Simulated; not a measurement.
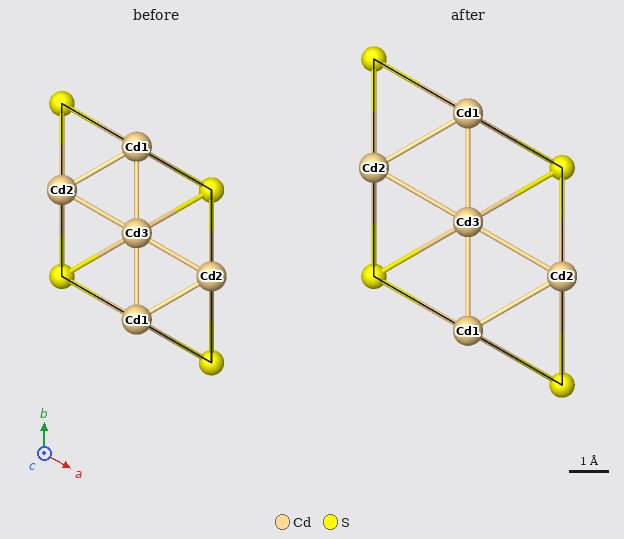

The structure of a crystal of Cd$_{3}$S$_{2}$ (a generated structure, set up in P6/mmm) (coarse preliminary run) before (left) and after (right) a relaxation, at one scale.

A ball-and-stick model of the cell of the calculation, seen along the c axis.

Computed with DFT PBE, scalar-relativistic, plane waves, PAW.

The input:
```yaml
crystal:
  lattice:
    - [4.46206887, 0.0, 0.0]
    - [-2.23103443, 3.86426499, 0.0]
    - [0.0, 0.0, 6.76265877]
  atoms:
    - { symbol: Cd, position: [0.5, 0.0, 0.0] }
    - { symbol: Cd, position: [0.0, 0.5, 0.0] }
    - { symbol: Cd, position: [0.5, 0.5, 0.0] }
    - { symbol: S, position: [0.0, 0.0, 0.1986515] }
    - { symbol: S, position: [0.0, 0.0, 0.8013485] }
basis:
  ecutwfc: 420
kpoints:
  mp_grid: { grid: [6, 6, 4] }
hamiltonian:
  xc: pbe
scf:
  occupations: { method: gaussian, width: 0.1 }
  lower_state_search: "off"
output:
  forces: true
  stress: true
  eigenvalues: true
relax:
  adjacent_minimum: "off"
  f_tol: 0.04
  max_steps: 70
  cell: { stress_tol: 0.4 }
```

Launched with:
```bash
dft run input.yaml --threads 1 --pin off --max-ram 2560MiB --backend cpu --events-out ev --progress --plain --runs-dir out
```

Summarise the run.

The largest moves relative to the cell, 0.53 Å, are those of S4 and S5. S4 goes along +c. Cd stays in place. The volume changes by +22.2 %, with a = b 4.462 → 5.613 Å (+25.8 %), c 6.763 → 5.222 Å (−22.8 %). Some distances before and after: S4–S5 4.076 → 2.097 Å, Cd1–S4 2.604 → 3.212 Å, Cd1–Cd2 2.231 → 2.806 Å, S4–S5 (another image) 2.687 → 3.125 Å. New near contacts form: S4–S5 (4.08 → 2.10 Å). The space group stays P6/mmm (No. 191). After 14 accepted moves (17 points after the start) the energy has fallen by 11.623 eV per cell of the calculation. Largest force component: 4.7 eV/Å at the start, 0.02 eV/Å at the end. The pressure goes from 61.31 to 0.15 GPa. The line search rejected the trial step at point 10 of the run, counted from 0. The SCF was repeated twice at an unchanged geometry on a basis and grid sized afresh for the cell, which shifted the energy by 0.251 eV per cell of the calculation at most. The run took 82 s on 1 thread of Intel(R) Xeon(R) Platinum 8488C (Sapphire Rapids), on a shared host, peak memory 0.5 GiB.
